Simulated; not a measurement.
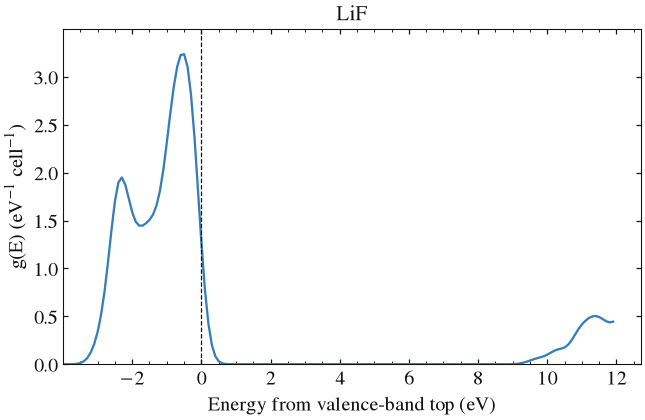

Density of states. Energies are counted from the top of the valence band. The DOS curve is built from the levels of the k mesh with Gaussians 0.55 eV wide, which also blur the band edges; ripples of that width can come from the mesh.

System: rocksalt LiF, space group Fm-3m, 2 atoms in the primitive cell, relaxed with r2SCAN.

```cif
data_structure
_symmetry_space_group_name_H-M 'Fm-3m'
_symmetry_Int_Tables_number 225
_cell_length_a 3.9897
_cell_length_b 3.9897
_cell_length_c 3.9897
_cell_angle_alpha 90.000
_cell_angle_beta 90.000
_cell_angle_gamma 90.000
_cell_volume 63.51
loop_
_atom_site_label
_atom_site_type_symbol
_atom_site_symmetry_multiplicity
_atom_site_Wyckoff_symbol
_atom_site_fract_x
_atom_site_fract_y
_atom_site_fract_z
_atom_site_occupancy
Li1 Li 4 a 0.00000 0.00000 0.00000 1
F1 F 4 b 0.50000 0.00000 0.00000 1
```

PBE, built-in PAW set, no spin polarisation, no spin-orbit coupling, 10×10×10 k mesh, 420 eV cutoff, Fermi-Dirac smearing of 0.02 eV.

**Metal or insulator, going by the density of states?**

There is a gap; over the k points computed it is 9.35 eV (direct to within 0.02 eV).

**Where is the tallest peak of the filled states in the window?**

Within the window shown, the tallest peak of the filled states lies 0.5 eV under the valence-band top, at about 3.2 states per eV and cell.

LDA, GGA and most meta-GGA functionals understate gaps. The cell is at 4 GPa in this functional.

Cost: the PBE band structure behind this (2 atoms in its input) took 0.47 s of wall time on 2 threads of Arm Neoverse V2. Launch command: `dft run input.yaml --threads 2 --pin off --max-ram 2211MiB --backend cpu --events-out ev --progress --plain --runs-dir out`. The host was shared, and the program was a development build.
